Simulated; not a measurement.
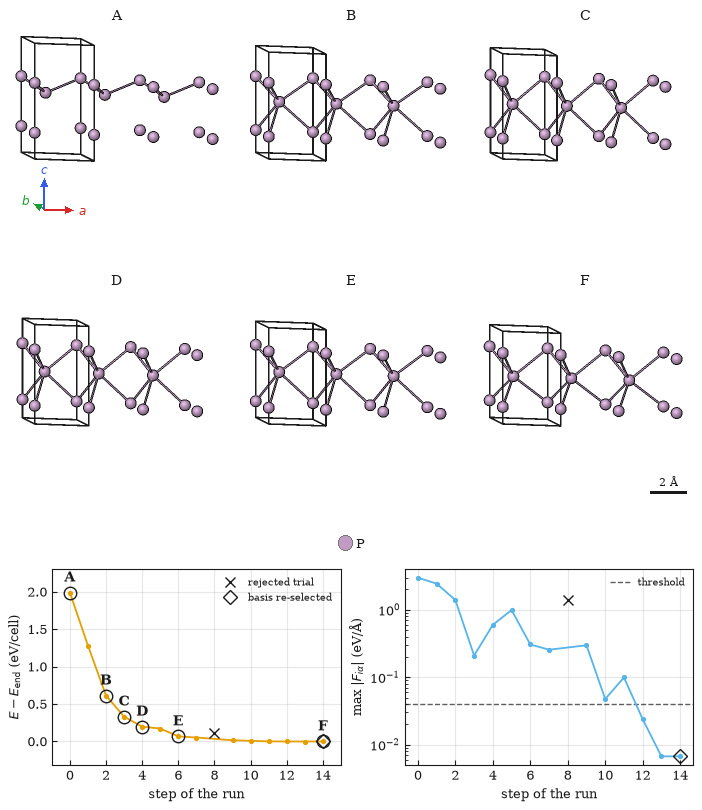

Frames of a relaxation of a crystal of P (a generated structure, set up in P3m1) (coarse preliminary run), marked on the history of the run. Style: ball-and-stick. Shown: the cell of the calculation, repeated 3 × 1 × 1 with one cell outlined, slightly off an axis.

These are results of an electronic-structure code, DFT PBE, scalar-relativistic, plane waves, PAW, not measurements. Settings: plane-wave cutoff 420 eV; k-point mesh 6 × 6 × 4; occupations gaussian; smearing width 0.1 eV; no spin polarisation; cell and atoms relaxed; force threshold 0.04 eV/Å; at most 70 steps.

Question: Describe the path.

Answer: The energy falls by 1.990 eV per cell of the calculation in 12 accepted moves (14 points after the start). The largest force component goes from 3 to 0.0067 eV/Å. The pressure goes from 2.55 to −0.01 GPa. The line search rejected the trial step at point 8 of the run, counted from 0. The SCF was repeated once at an unchanged geometry on a basis and grid sized afresh for the cell, which shifted the energy by 0.7 meV per cell of the calculation at most. The atom that moves furthest relative to the cell is a P atom (0.56 Å along +c). Cell: a = b 3.460 → 3.382 Å (−2.3 %), c 6.474 → 5.190 Å (−19.8 %). Volume −23.4 %. Among the contacts that change: P–P 3.677 → 2.167 Å, P–P 2.848 → 2.469 Å, P–P 2.140 → 2.469 Å. New near contacts form: P–P (3.68 → 2.17 Å). Among the angles between lasting bonds that change: P–P–P 107.9° → 86.4°. The space group (tolerance 0.01 Å) goes from P3m1 (No. 156) to P-6m2 (No. 187). Cost: 30 s on 1 thread of Arm Neoverse V2 (shared host), peak memory 0.31 GiB. Energy changes below include the shifts from bases selected anew. From step 0 to 2: a P atom moves most (0.33 Å), volume −14.0 %, energy −1.377 eV per cell of the calculation. From step 2 to 3: a P atom moves most (0.16 Å), volume −11.5 %, energy −0.281 eV per cell of the calculation. From step 3 to 4: a P atom moves most (0.06 Å), volume −5.6 %, energy −0.134 eV per cell of the calculation. From step 4 to 6: a P atom moves most (0.08 Å), volume +8.0 %, energy −0.130 eV per cell of the calculation. From step 6 to 14: a P atom moves most (0.14 Å), volume −1.2 %, energy −67.4 meV per cell of the calculation.
